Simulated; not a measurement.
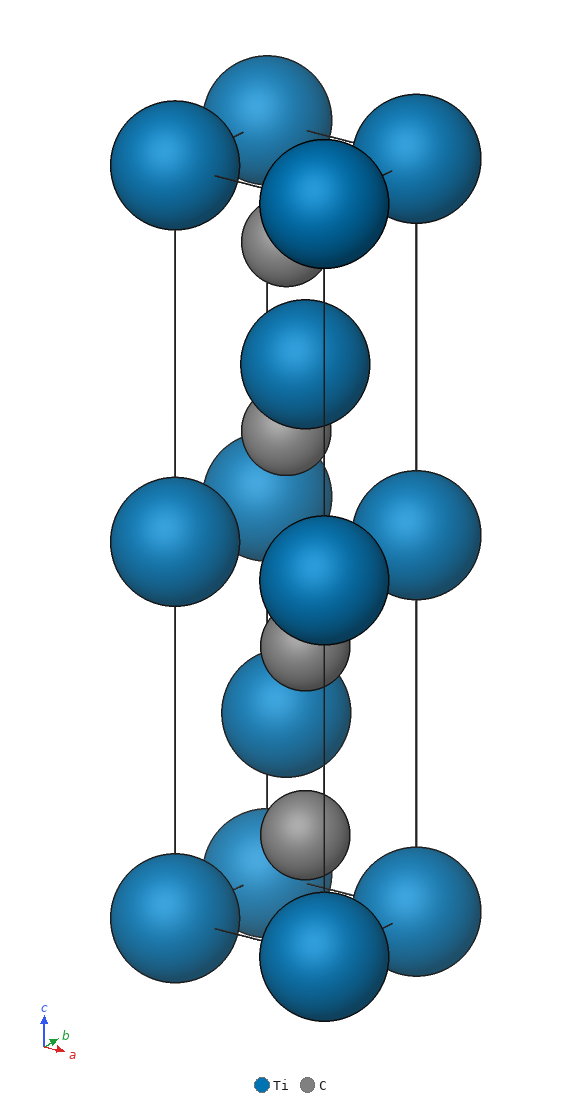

The image is a spheres-only drawing of a crystal, viewed slightly off an axis. The box is the conventional unit cell; atoms on or close to its faces, edges and corners are drawn wherever they repeat. Cell: a = 3.10 Å, b = 3.10 Å, c = 9.78 Å, α = 90.00°, β = 90.00°, γ = 120.00°.

Starting structure: a structure type filled with these elements by a generator (whether the compound takes this form wasn't checked). Earlier steps of the study may have refined or changed the cell and positions. The program was used for an electronic-structure calculation on it.

Describe the arrangement of the atoms.

It has the composition TiC. The structure has P6_3/mmc (No. 194) symmetry and a primitive hexagonal lattice. Counting shared atoms by their share gives 4 Ti, 4 C, or 8 atoms. The neighbours of Ti are six C at about 2.2 Å. The C atoms are each bonded to six Ti in an octahedral arrangement at about 2.2 Å. Some metal-metal contacts may not be counted.

The calculation used DFT PBE, scalar-relativistic, plane waves, PAW, with 420 eV cutoff, Brillouin-zone sampling on a 12×12×4 mesh, Gaussian smearing of 0.1 eV, no spin polarisation.

What does the calculation say: metal or gapped?

No gap: in this calculation bands cross the Fermi level.

State the Bader charges by element.

Ti +1.64 to +1.68 e; C -1.66 e.

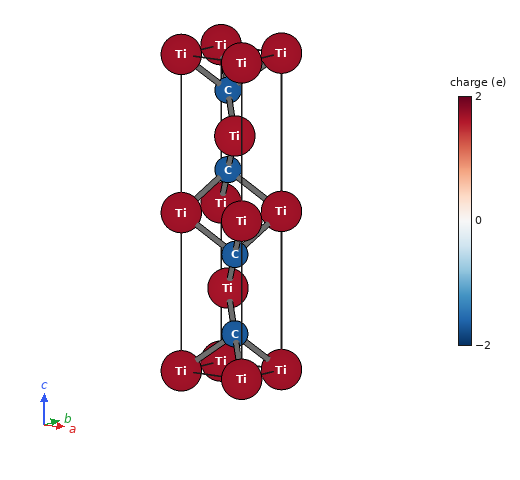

The atoms coloured by those charges. The run's cell of 8 atoms is drawn.

Is this the optimised geometry for these settings?

Yes. All forces vanish to within 0.01 eV/Å. The pressure is 0.0 GPa, close to zero.

A run of the PBE single point behind this (8 atoms in its input) needed 26 s of wall time on 4 threads of Arm Neoverse V1, with a peak memory of 0.62 GiB. Launch command: `dft run input.yaml --threads 4 --pin off --max-ram 8192MiB --backend cpu --events-out ev --progress --plain --runs-dir out`. The host was shared, and the program was a development build.
